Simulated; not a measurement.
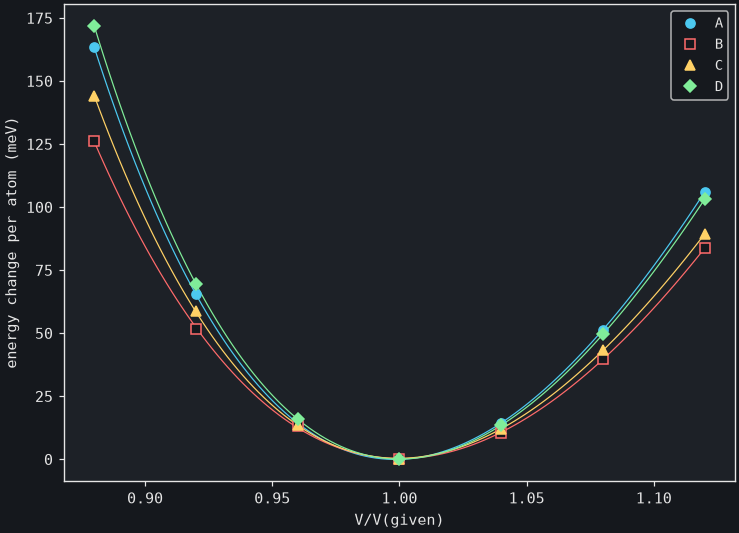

The figure shows the energy change per atom against V/V(given), with one curve for each element, for Co, Mn, Ni and Pd (all in space group Im-3m (No. 229)). The labels are replaced by letters.

Computed with an electronic-structure code: plane-wave DFT, scalar-relativistic PAW made under PBE with cores redone for the functional, no dispersion; the given relaxed cell is scaled uniformly, energy at zero smearing counts from the unscaled cell, pressure at the given Fermi-Dirac smearing is positive in compression. Level: PBEsol, spin-polarised.

```csv
setting,value
wave cutoff,420 eV
smearing width,0.05 eV
```

Question: Which letter stands for which compound?

Answer: A: Mn; B: Ni; C: Co; D: Pd.

Note: search for a lower magnetic state is off.

Timing: 28 timed runs behind this (PBEsol equation of state) took 2.6 to 8.2 s of wall time each (median 3.8 s), on 2 threads of Arm Neoverse V1 (where recorded). Some hosts were shared, so the times are rough. The program was a development build.
